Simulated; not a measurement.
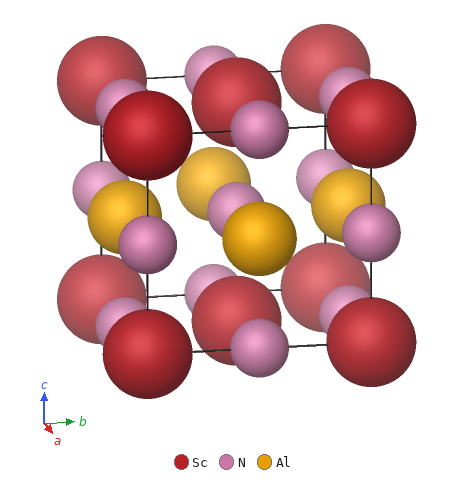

Structure drawing (spheres-only), viewed slightly off an axis. Lines trace the edges of the conventional unit cell.

ScAlN2, space group Cmmm (No. 65), a = 4.239 Å, b = 4.372 Å, c = 4.319 Å, α = 90.00°, β = 90.00°, γ = 90.00°. The initial geometry was a structure type filled with these elements by a generator (whether the compound takes this form wasn't checked). The cell was then strained or its atoms displaced on purpose. An electronic-structure calculation with the program was run on it.

This one geometry was computed with an electronic-structure code (DFT, plane waves, PAW) at three levels of theory: PBE, r2SCAN and HSE06. It was relaxed with r2SCAN and then strained.

### Which level gives the highest pressure at this volume, and what does that say about its equilibrium volume?

Highest: PBE (3.9 GPa), which points to the largest equilibrium volume. Lowest, with the smallest volume: HSE06 (-1.2 GPa). Levels within 0.5 GPa of each other can't be told apart.

### How does the band gap change with the level of theory?

PBE: a gap of 0.66 eV, direct; r2SCAN: a gap of 1.08 eV, direct; HSE06: a gap of 1.81 eV, direct.

### Collect the results in a table.

| level | cutoff (eV) | k-mesh of the run's cell | gap (eV) | pressure (GPa) |
| --- | --- | --- | --- | --- |
| PBE | 420 | 8×8×6 | 0.66 | 3.9 |
| r2SCAN | 500 | 8×8×6 | 1.08 | 0.4 |
| HSE06 | 420 | 6×6×4 | 1.81 | -1.2 |

Gaps are taken on the k-mesh, the band path or extra points of each run.

Wall time of the runs with 4 atoms in the input: PBE single point, 1.4 s; r2SCAN single point, 3 s; HSE06 single point, 32 s. They ran on 4 threads of Arm Neoverse V1. Launch command: `dft run input.yaml --threads 4 --pin off --max-ram 3686MiB --backend cpu --events-out ev --progress --plain --runs-dir out`. This isn't a like-for-like benchmark. The hosts were shared, and the program was a development build.
